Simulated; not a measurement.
**HgSe: 9 runs along one coordinate**

System: HgSe (Fm-3m, 2 atoms in the cell).
Method: DFT PBE, scalar-relativistic, plane waves, PAW, no spin polarisation.

The 9 runs differ only in the geometry, by an even scaling of the cell at fixed fractional positions. The structure was built on a prototype by a generator; it need not be a known phase.

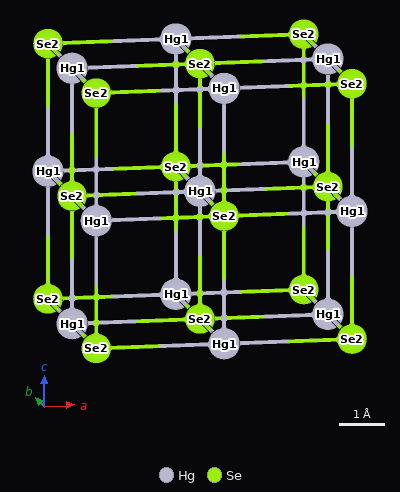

Figure 1. The structure of run 5 (ball-and-stick view of the cell 4 times as large as that of the calculation, set on its symmetry axes, seen slightly off an axis; atoms are numbered from 1 in the order of the input). An atom can appear more than once, as a periodic image.

### Input of run 5
```yaml
crystal:
  lattice:
    - [0.0, 2.9142130085, 2.9142130085]
    - [2.9142130085, 0.0, 2.9142130085]
    - [2.9142130085, 2.9142130085, 0.0]
  atoms:
    - { symbol: Hg, position: [0.5, 0.5, 0.5] }
    - { symbol: Se, position: [0.0, 0.0, 0.0] }
basis:
  ecutwfc: 420
  ecutrho_ratio: 4
kpoints:
  mp_grid: { grid: [10, 10, 10] }
hamiltonian:
  xc: pbe
scf:
  occupations: { method: gaussian, width: 0.05 }
output:
  forces: true
  stress: true
  eigenvalues: true
```

Command:
```bash
dft run input.yaml --threads 2 --pin off --max-ram 2662MiB --backend cpu --events-out ev --progress --plain --runs-dir out
```

Run 6 differs from it as follows:
```diff
-    - [0.0, 2.9142130085, 2.9142130085]
-    - [2.9142130085, 0.0, 2.9142130085]
-    - [2.9142130085, 2.9142130085, 0.0]
+    - [0.0, 2.9610733193, 2.9610733193]
+    - [2.9610733193, 0.0, 2.9610733193]
+    - [2.9610733193, 2.9610733193, 0.0]
```

### Results, with one run withheld

| run | volume per atom (Å³) | free energy per atom, from the lowest run given (meV) | pressure (GPa) |
| --- | --- | --- | --- |
| 1 | 23.294 | 7.47 | 2.59 |
| 2 | 23.779 | 1.77 | 1.21 |
| 3 | 24.132 | 0.12 | 0.30 |
| 4 | 24.264 | 0.00 | −0.01 |
| 5 | 24.749 | 1.69 | −1.08 |
| 6 | 25.963 | ? | ? |
| 7 | 26.175 | 22.95 | −3.54 |
| 8 | 26.690 | 35.45 | −4.22 |
| 9 | 27.000 | 43.96 | −4.58 |

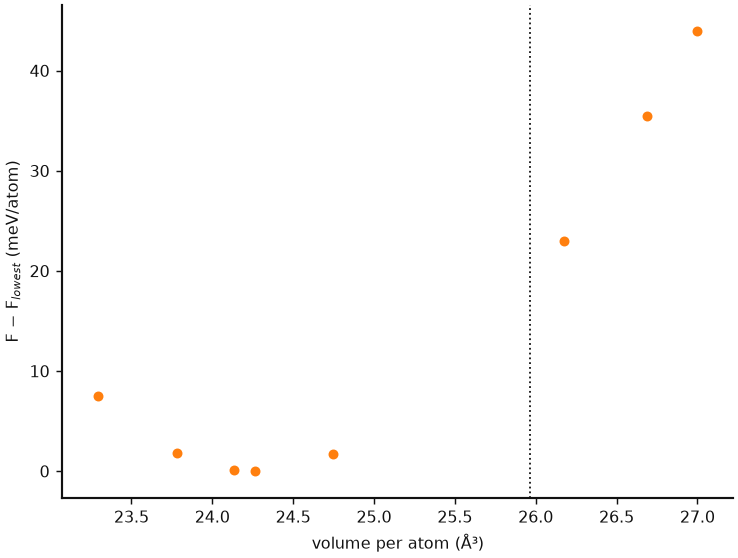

Figure 2. Free energy per atom of the runs given; the dotted line marks run 6.

What should run 6 give?

A cubic polynomial in V^(−2/3) (the Birch–Murnaghan form), fitted to the 8 runs given, misses them by at most 0.01 meV per atom. With x = V^(−2/3) − 0.11711 Å⁻², it reads F = 3.3267 − 2977.3 x + 6.5709e+05 x² + 4.0324e+06 x³ (meV per atom). At run 6 it gives 18.47 meV per atom, and the run itself gives 18.46. The slope of the fit gives a pressure −dF/dV of −3.23 GPa there, and the run prints −3.23 GPa. The fit has its minimum at 24.259 Å³ per atom, where V d²F/dV² gives 57.2 GPa: the bulk modulus at this level, since symmetry fixes the shape and the positions.

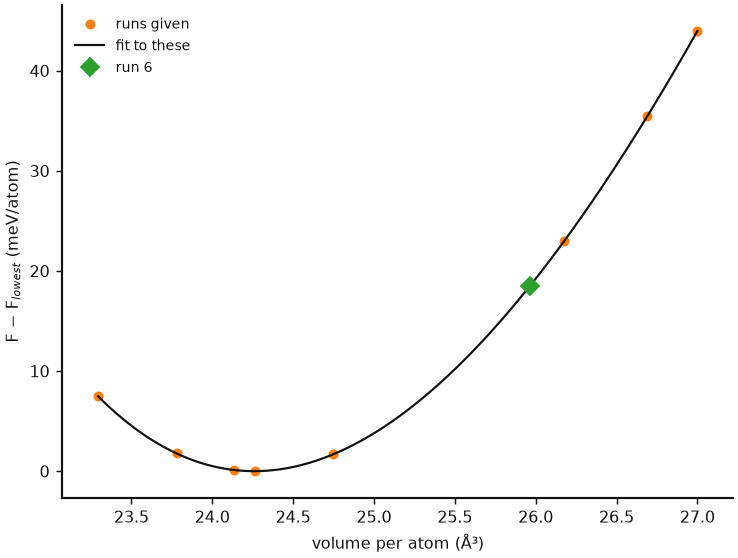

Figure 3. The fit and the withheld run.

### Output, shortened to warnings, some set-up lines, iterations and results (run 6)
```
Basis set: ecut = 420 eV, 965 PW (Γ), exchange–correlation on 60×60×60 points (8 copies of the dense FFT grid, shifted against one another)
Symmetry: 48 space group operations
k-points: 47 of 1000
Initial density: superposition of atomic densities (neutral atoms: chi_scale 0, normalization atom), corrected by the library's trained network
[...]
SCF iter   1: F=—  HF=-19282.605897 eV  |F-HF|=—  |Δ(HF+E_count)|=         —  Δρ=1.72e-3  dr2=2.96e-3  ethr=1.77e-3  ⟨swp⟩=5.9  Hψ=4380  notcnv=0
SCF iter   2: F=—  HF=-19282.606022 eV  |F-HF|=—  |Δ(HF+E_count)|=   1.26e-4  Δρ=6.56e-4  dr2=2.89e-4  ethr=8.23e-6  ⟨swp⟩=2.1  Hψ=1836  notcnv=0
SCF iter   3: F=—  HF=-19282.605996 eV  |F-HF|=—  |Δ(HF+E_count)|=   2.67e-5  Δρ=4.81e-4  dr2=9.53e-5  ethr=8.03e-7  ⟨swp⟩=2.0  Hψ=1833  notcnv=0
SCF iter   4: F=—  HF=-19282.605940 eV  |F-HF|=—  |Δ(HF+E_count)|=   5.60e-5  Δρ=3.97e-5  dr2=6.69e-7  ethr=2.65e-7  ⟨swp⟩=2.0  Hψ=1836  notcnv=0
SCF iter   5: F=—  HF=-19282.605940 eV  |F-HF|=—  |Δ(HF+E_count)|=   2.04e-7  Δρ=1.19e-5  dr2=1.03e-7  ethr=1.86e-9  ⟨swp⟩=2.0  Hψ=1695  notcnv=0
SCF iter   6: F=-19282.605940 eV  HF=-19282.605940 eV  |F-HF|=1.54e-9  |Δ(HF+E_count)|=   4.14e-8  Δρ=3.15e-6  dr2=4.33e-9  ethr=2.78e-10  ⟨swp⟩=4.4  Hψ=3901  notcnv=0
SCF 1 converged in 6 iterations: F = -19282.605940 eV  dr2 = 4.33e-9
SCF converged after 6 iterations
Free energy (F): -19282.605940 eV
Harris-Foulkes:  -19282.605940 eV  (|F-HF|=1.54e-9)
Internal energy: -19282.603914 eV  (E = F + TS)
E sigma→0 (E₀):  -19282.604927 eV
Entropy (-TS):   -0.002026 eV (-1.013 meV/atom)
Fermi energy:    9.697512 eV
--- Per-component energies (eV) ---
  E_band       = -825.899034
  E_kinetic    = 718.711243
  E_local      = -5150.607040  (includes V_loc(G=0)·N_el)
  E_nonlocal   = -521.585559
  E_hartree    = 2354.488140
  E_xc         = -322.810912
  E_vxc        = -358.049420  (∫ρ·V_xc dr)
  E_paw        = -11856.343456  (= ΣΔE_a)
  E_vpaw       = -223.341548  (= ΣTr[D̂ρ^β])
  E_aug_tail   = 0.000338  (compensation charges beyond the density's cutoff)
  E_ewald      = -4504.456668
  E_smearing   = -0.002026  (= −TS)
  E_closure    = 0.000000  (closes the sum)
  Σ components = -19282.605940   (vs F -19282.605940, Δ=0.00e0)
--- Forces (eV/Å), atoms counted from 1 ---
  atom   1  Hg     0.00000000    -0.00000000     0.00000000
  atom   2  Se    -0.00000000     0.00000000     0.00000000
  max |Σ_I F_I| component: 2.17e-28 eV/Å
--- Stress (GPa, compression-positive) ---
       -3.229607       0.000000       0.000000
        0.000000      -3.229607      -0.000000
       -0.000000       0.000000      -3.229607
  P = ⅓ Tr σ = -3.2296 GPa (-32.296 kbar)
```

Notes: Spin–orbit coupling is left out, which matters for Hg.

Cost: 9 timed runs behind this (PBE single point; inputs of 2 atoms) needed 1.3 to 1.6 s of wall time each (median 1.4 s), on 2 threads of Arm Neoverse V1. The hosts were shared, and the program was a development build.
